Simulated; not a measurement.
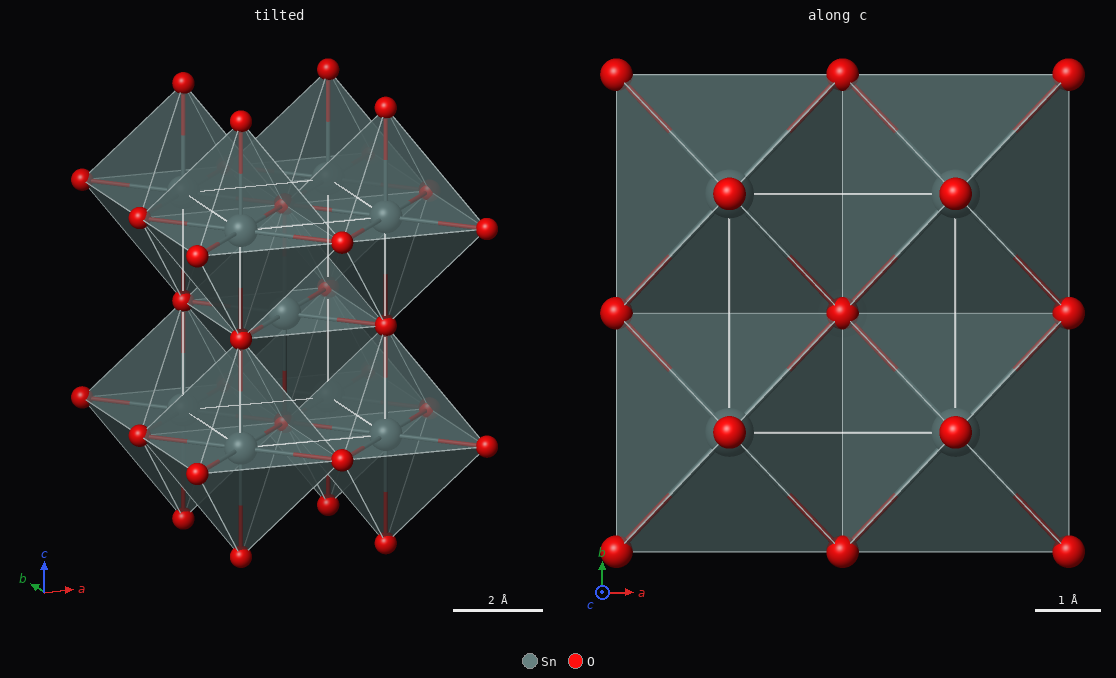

Polyhedral drawing of the structure, looking slightly off an axis and along the c axis. The frame is the conventional unit cell; atoms at its boundary are shown with their periodic copies. Some atoms of the next cells are drawn as well.

SnO, space group Immm (No. 71), a = 3.49 Å, b = 3.68 Å, c = 5.07 Å, α = 90.00°, β = 90.00°, γ = 90.00°.

Electronic-structure method: DFT, r2SCAN, plane waves, PAW. Parameters: E_cut = 500 eV, k-points about 0.27 Å⁻¹ apart, Fermi-Dirac smearing of 0.02 eV, no spin polarisation.

> Is it conducting or gapped at this level?

A semiconductor at this level, with a gap of 0.18 eV, direct.

> What is the pressure at this volume?

The computed pressure is -0.1 GPa, close to zero. The stress isn't hydrostatic: its largest component is 1.0 GPa in size.

The initial geometry was a structure type filled with these elements by a generator (whether the compound takes this form wasn't checked). The cell was then strained or its atoms displaced on purpose. A calculation with the program used it as input.

Time and hardware: the r2SCAN single point behind this (2 atoms in its input) took 2.5 s on 4 threads (processor not recorded). The program was a development build.
